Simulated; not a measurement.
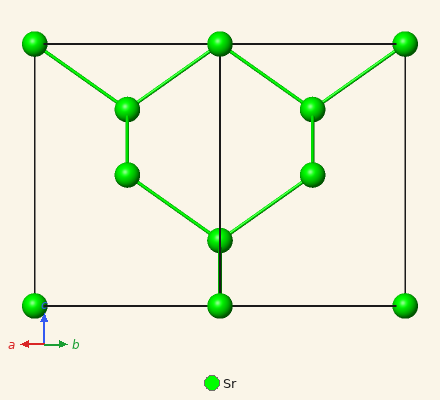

The structure, seen along [110]; the drawing may span several cells.

Given this structure, the geometry relaxed with the program, DFT r2SCAN, scalar-relativistic, plane waves, PAW; the starting structure was generated, so it need not be a known form of this composition, written in its standard cell:

```cif
data_structure
_symmetry_space_group_name_H-M 'Fd-3m:1'
_symmetry_Int_Tables_number 227
_cell_length_a 9.6759
_cell_length_b 9.6759
_cell_length_c 9.6759
_cell_angle_alpha 90.000
_cell_angle_beta 90.000
_cell_angle_gamma 90.000
_cell_volume 905.88
loop_
_atom_site_label
_atom_site_type_symbol
_atom_site_symmetry_multiplicity
_atom_site_Wyckoff_symbol
_atom_site_fract_x
_atom_site_fract_y
_atom_site_fract_z
_atom_site_occupancy
Sr1 Sr 8 a 0.00000 0.00000 0.00000 1
```

What does the kinematic electron diffraction pattern along [110] look like at 80 kV (B = 1 Å²)?

Answer. The spots form a centred rectangular net with both shortest vectors at d = 5.59 Å, 70.5° apart. They are -1 1 -1 and -1 1 1. The pattern has symmetry 2mm. The lattice centring (F) removes all reflections that break h + k = 2n, h + l = 2n; a screw axis and a glide plane both extinguish reflections such as 0 0 2, 0 0 6; reflections such as 2 -2 -2, 2 -2 2, 4 -4 -2 are allowed by the space group but vanish because the atoms sit on special positions.

Strongest reflections with d > 1.72 Å, one of each family (|F|² from tabulated Gaussian fits of the electron scattering factors, times a small damping for the curvature of the Ewald sphere):

```csv
hkl,d (Å),I (strongest = 100)
1 -1 1,5.586,100
2 -2 0,3.421,95
0 0 4,2.419,49
1 -1 3,2.917,35
2 -2 4,1.975,32
3 -3 1,2.220,20
```

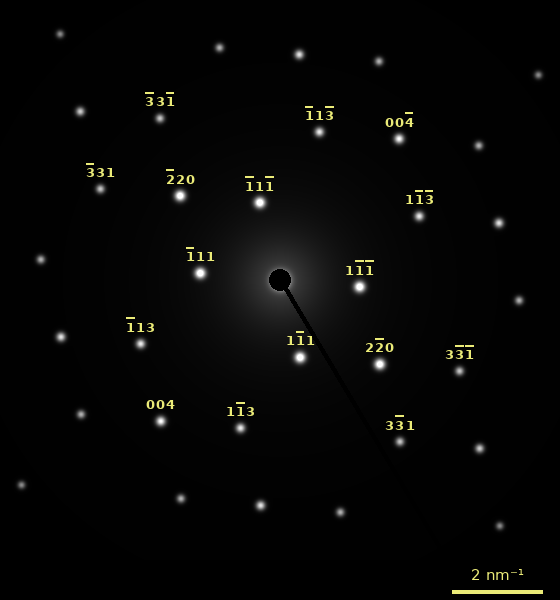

Calculated pattern, seen from the source side with [110] pointing towards the source.

The r2SCAN cell relaxation behind this (2 atoms in its input) took 50 s on one thread (processor not recorded). The program was a development build.
